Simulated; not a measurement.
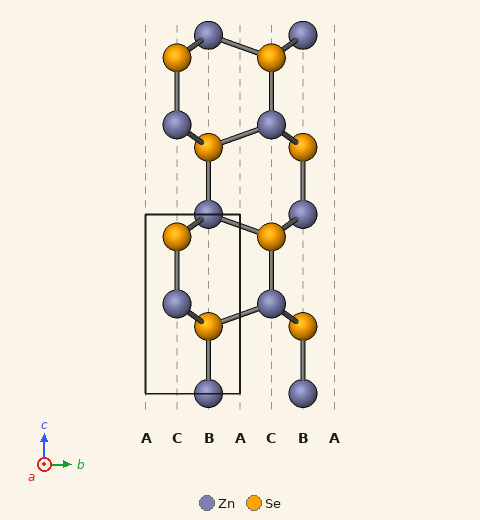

Projection along an edge of the hexagonal mesh, stacking direction c upwards. The dashed lines mark the three columns A (0, 0), B (1/3, 2/3) and C (2/3, 1/3). The sequence starts with the first layer at or above the cell's origin.

ZnSe (space group P6_3mc, No. 186). Coordinates: coordinates from a relaxation with the program, DFT, PBE, plane waves, PAW; the starting structure was generated, so it need not be a known form of this composition.

> Give the sequence of layers in one repeat, with element and column.

Zn(B) – Se(B) – Zn(C) – Se(C) (four layers in 6.65 Å).

> How are the Se layers alone stacked?

Se layers alone: BC, the hexagonal close-packed type.

> Which positions between or in the Se layers do the other atoms fill?

Zn: two tetrahedral sites in each hexagonal cell.

> What short polytype symbol fits?

Polytype symbol 2H, the symbol of a tetrahedral polytype (number of double layers in the repeat and lattice).

A run of the PBE relaxation behind this (4 atoms in its input) took 73 s on 2 threads (processor not recorded). The program was a development build.
